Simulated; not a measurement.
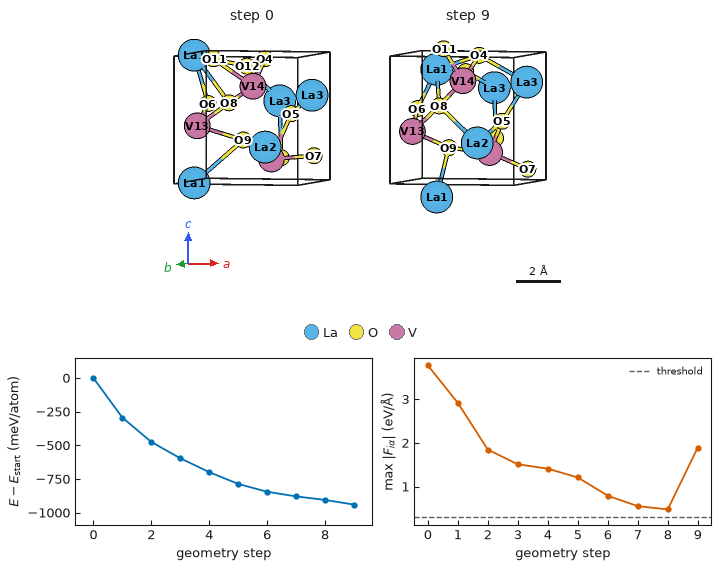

First and last geometry of a relaxation of an amorphous cell of composition LaVO3 (coarse preliminary run), with the history of the run. Style: ball-and-stick. Shown: the cell of the calculation, from a free direction.

The calculation used DFT PBE, scalar-relativistic, plane waves, PAW. (plane-wave cutoff 420 eV; k-point mesh 1 × 1 × 1; occupations gaussian; smearing width 0.1 eV; collinear spin; atoms relaxed in a fixed cell; force threshold 0.3 eV/Å; at most 10 steps)

**Did the run converge, and what did it change?**

The relaxation stopped without meeting its thresholds, so the last structure isn't shown to be converged. It used up its limit of 10 steps. The energy falls by 940 meV per atom in 9 geometry steps. The largest force component goes from 3.8 to 1.9 eV/Å. The atom that moves furthest is a La atom (1.40 Å along [3 −1 −2]). Largest moves by element: La 1.40 Å, O 1.22 Å, V 0.40 Å. The lattice vectors keep their values. Some distances before and after: La–O 2.341 → 4.114 Å, La–V 2.962 → 4.140 Å, La–V 4.144 → 3.058 Å, La–O 3.489 → 2.413 Å. New near contacts form, among them: La–O (3.37 → 2.66 Å), La–O (3.49 → 2.41 Å), La–O (3.77 → 2.77 Å), La–O (4.03 → 2.97 Å). Near contacts open, among them: La–O (2.34 → 4.11 Å). Among the angles between lasting bonds that change: La–O–V 82.3° → 145.9°, O–La–O 151.0° → 89.2°, O–La–O 90.0° → 147.8°. Cost: 7.5 s on 8 threads of AMD EPYC 9R45 96-Core Processor (Zen 5), with other jobs on the host, peak memory 0.53 GiB.

Limits of the set-up: the periodic images lie only 5.9 Å apart, so the values are limited by the cell's size.
